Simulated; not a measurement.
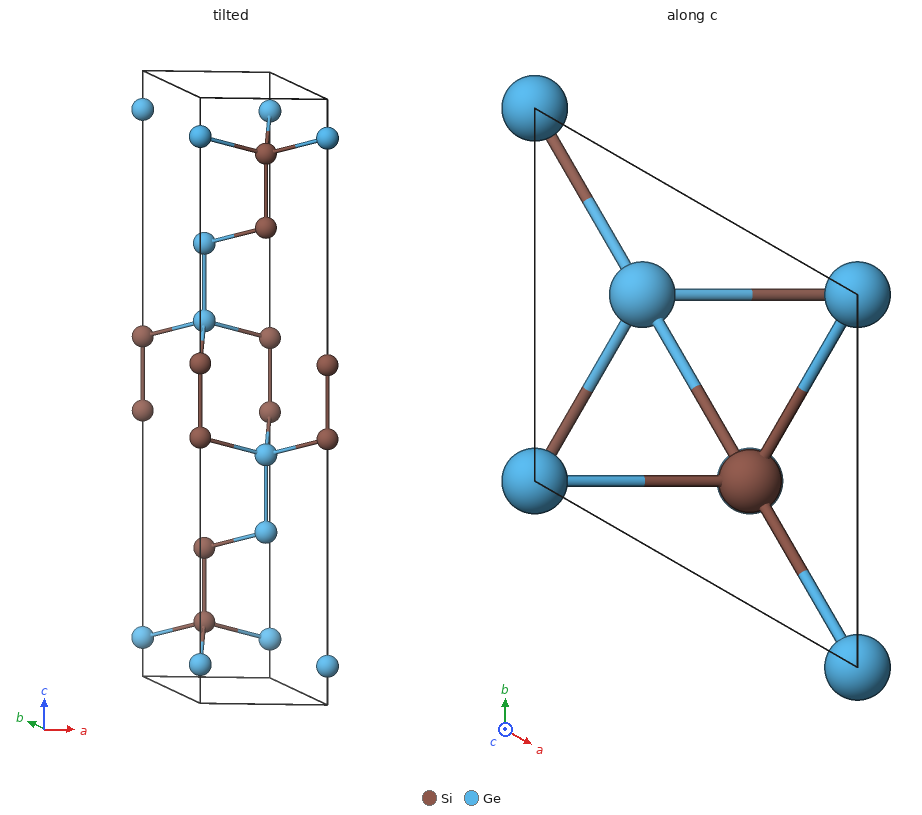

The image is a ball-and-stick drawing of a crystal, viewed slightly off an axis and along the c axis. The conventional unit cell is outlined; an atom on or near a face, edge or corner is repeated at each equivalent position.

SiGe, space group R-3m (No. 166), a = 3.924 Å, b = 3.924 Å, c = 19.201 Å, α = 90.00°, β = 90.00°, γ = 120.00°. The structure was taken from a structure type filled with these elements by a generator (whether the compound takes this form wasn't checked). Earlier steps of the study may have refined or changed the cell and positions. The program was used for an electronic-structure calculation on it.

This one geometry was computed with an electronic-structure code (DFT, plane waves, PAW) at five levels of theory: PBE0, PBE, r2SCAN, HSE06 and PBE with spin-orbit coupling. It was relaxed beforehand with r2SCAN.

Q: Which level gives the highest pressure at this volume, and what does that say about its equilibrium volume?

A: Highest: PBE (2.3 GPa) and PBE with spin-orbit coupling (2.3 GPa), which points to the largest equilibrium volume. Lowest, with the smallest volume: PBE0 (0.0 GPa), r2SCAN (0.0 GPa) and HSE06 (0.2 GPa). Levels within 0.5 GPa of each other can't be told apart.

Q: How does the band gap change with the level of theory?

A: PBE with spin-orbit coupling: a gap of 0.36 eV, indirect; PBE: a gap of 0.41 eV, indirect; r2SCAN: a gap of 0.64 eV, indirect; HSE06: a gap of 1.00 eV, indirect; PBE0: a gap of 1.61 eV, indirect.

Q: Collect the results in a table.

A:
| level | cutoff (eV) | k-mesh of the run's cell | gap (eV) | pressure (GPa) |
| --- | --- | --- | --- | --- |
| PBE0 | 420 | 6×6×6 | 1.61 | 0.0 |
| PBE | 420 | 8×8×8 | 0.41 | 2.3 |
| r2SCAN | 500 | 8×8×8 | 0.64 | 0.0 |
| HSE06 | 420 | 6×6×6 | 1.00 | 0.2 |
| PBE with spin-orbit coupling | 420 | 8×8×8 | 0.36 | 2.3 |

Gaps are taken on the k-mesh or band path of each run.

Timing: 5 timed runs behind this (inputs of 4 atoms) took 6 s to 5 min of wall time each (median 39 s), on 2 threads of Arm Neoverse V1. Of these: PBE band structure, 6 s; r2SCAN single point, 12 s; PBE0 single point, 4.9 min; HSE06 single point, 5 min. Launch command: `dft run input.yaml --threads 2 --pin off --max-ram 2211MiB --backend cpu --events-out ev --progress --plain --runs-dir out`. Each time covers all that its run computed. The hosts were shared, and the program was a development build.
